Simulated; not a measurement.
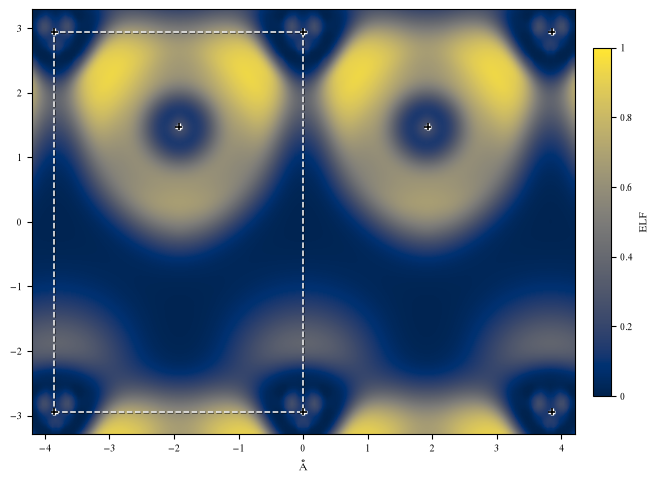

The ELF on a plane through atoms (crosses mark nuclei in the plane).

Theory: DFT, HSE06, plane waves, PAW.

Candidates:
A. AlAs, a = 3.85 Å, b = 3.85 Å, c = 5.88 Å, α = 90.00°, β = 90.00°, γ = 90.00°. Space group I-4m2; started from the zincblende prototype, which need not be the ambient phase; changed on purpose from its base cell (epitaxial xy strain -4.0%); computed pressure about 4 GPa in this cell.
B. C, a = 2.44 Å, b = 2.44 Å, c = 3.58 Å, α = 90.00°, β = 90.00°, γ = 90.00°. Space group I4₁/amd; started from the diamond prototype, which need not be the ambient phase; changed on purpose from its base cell (epitaxial xy strain -3.0%); computed pressure about 21 GPa in this cell.

### Which system is this?

Candidate A: AlAs on the (100) plane of the conventional cell, which holds Al and As. Al–As (2.42 Å): the ELF peaks at about 0.95 between the atoms, as expected for a shared electron pair.

Run times: two timed runs behind this (HSE06 single point; inputs of 2 atoms) needed 22 s of wall time each, on one NVIDIA H100 GPU, with 2 threads of AMD EPYC 7R13 (Zen 3). The hosts were shared with other jobs. The program was a development build.
